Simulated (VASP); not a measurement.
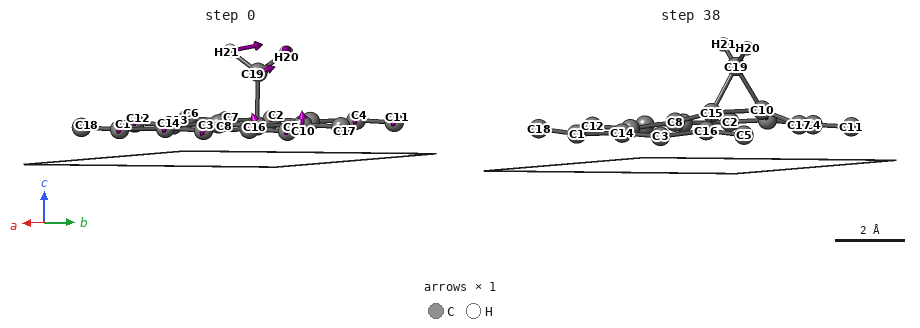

The structure of a slab of composition H2C19 before (left) and after (right) a relaxation, at one scale. The purple arrows give the displacements, at their true length.

The picture is a ball-and-stick view of the cell of the calculation, outlined in the plane, without the vacuum (origin shifted), seen from a free direction.

The run lets the atoms move in a fixed cell.

Theory: Kohn-Sham DFT of a periodic cell, PBE with D3(BJ), VASP PAW PBE potentials, recommended (VASP).

Input
```
SYSTEM = H2C19
PREC     = Accurate       ! precision mode
ENCUT    = 520            ! plane-wave cutoff, eV
EDIFF    = 1E-6           ! SCF threshold, eV
ISMEAR   = 0              ! smearing method
SIGMA    = 0.05           ! smearing width, eV
LREAL    = Auto         
LASPH    = .TRUE.         ! aspherical terms in the spheres
NELM     = 80             ! most SCF steps
ALGO     = Fast           ! electronic algorithm
ISIF     = 2              ! what is computed and relaxed
LWAVE    = .FALSE.        ! write WAVECAR
LCHARG   = .FALSE.        ! write CHGCAR
GGA      = PE             ! functional
IVDW     = 12             ! dispersion correction
IBRION   = 2              ! ionic algorithm
NSW      = 80             ! ionic steps
EDIFFG   = -0.03          ! ionic threshold
```

Run as
```bash
cat potpaw_PBE.64/C/POTCAR potpaw_PBE.64/H/POTCAR > POTCAR
mpirun -np 1 vasp_std > vasp.out
```

Summarise the run.

Answer. The run was cut off at its time limit before the relaxation converged, so the last structure is only a point on the way. Over 38 geometry steps the energy falls by 2.436 eV per cell of the calculation. Largest force component: 2.8 eV/Å at the start, 0.6 eV/Å at the end. The atom that moves furthest relative to the structure's centre is an H atom (1.11 Å at 82° to the normal (+c side)). By element the largest moves are H 1.11 Å, C 0.55 Å. The cell doesn't change. Near-neighbour distances that change, for instance: C–C 2.055 → 1.534 Å, C–C 2.071 → 2.527 Å, C–C 1.424 → 1.572 Å, C–C 1.424 → 1.482 Å. New near contacts form, among them: C–C (2.06 → 1.53 Å). Bond angles that change, for instance: C–C–C 87.1° → 59.5°, C–C–C 87.9° → 115.4°, C–C–C 94.9° → 117.4°. At step 1 the optimiser overshot: the energy rose above the start, and later steps came back. It ran on 1 thread of Intel(R) Xeon(R) Platinum 8375C CPU @ 2.90GHz (Ice Lake), on a shared host.

Cost: the PBE+D3(BJ) relaxation behind this (21 atoms in its input) was stopped at its time limit after 61 min of wall time on one MPI rank of Intel Xeon Platinum 8375C (Ice Lake). The machine was shared with other jobs.
